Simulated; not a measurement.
Consider Mo.

```cif
data_structure
_symmetry_space_group_name_H-M 'P 1'
_symmetry_Int_Tables_number 1
_cell_length_a 3.8220
_cell_length_b 3.8220
_cell_length_c 3.8220
_cell_angle_alpha 90.000
_cell_angle_beta 90.000
_cell_angle_gamma 90.000
_cell_volume 55.83
loop_
_atom_site_label
_atom_site_type_symbol
_atom_site_fract_x
_atom_site_fract_y
_atom_site_fract_z
_atom_site_occupancy
Mo1 Mo 0.00000 0.00000 0.00000 1
Mo2 Mo 0.50000 0.50000 0.00000 1
Mo3 Mo 0.50000 0.00000 0.50000 1
Mo4 Mo 0.00000 0.50000 0.50000 1
```

Space group Fm-3m; set up as Mo, fcc; a generated structure, not necessarily the stable one; changed on purpose from its base cell (volume × 0.88); computed pressure about 41 GPa in this cell; computed without spin polarisation.

Theory: DFT, r2SCAN, plane waves (500 eV) with PAW, scalar-relativistic.

> What can the converged valence pseudo-density and electron localisation function tell about the bonding?

Mo–Mo (2.70 Å): the density is about 0.39 e/Å³ at the midpoint; the ELF is about 0.30 at the midpoint (no localised pair shows between them).

> Does the calculation make it a metal, or give it a gap?

It has no gap at the Fermi level at this level of theory.

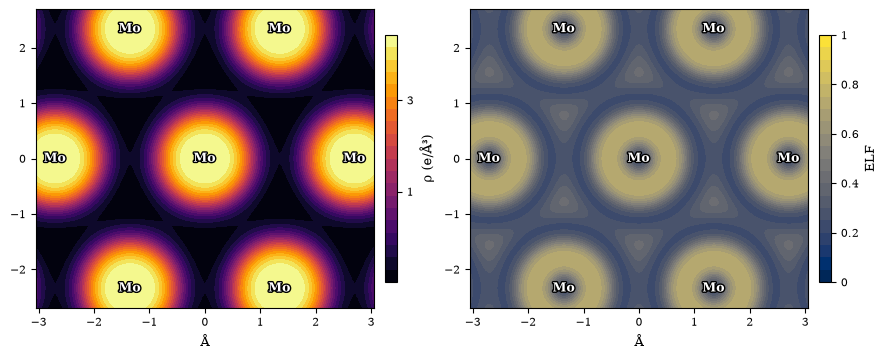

Computed valence pseudo-density and electron localisation function on the (111) plane of the conventional cell, in this order. 

The density is the valence pseudo-density of a PAW calculation; it isn't the true density close to the nuclei.

Timing: the r2SCAN equation of state behind this took 6.7 s of wall time on one thread of Intel Xeon Platinum 8259CL (Skylake/Cascade Lake). The command was `dft run input.yaml --threads 1 --pin off --max-ram 3584MiB --backend cpu --events-out ev --progress --plain --runs-dir out`. The host was shared, so the time is rough. The program was a development build.
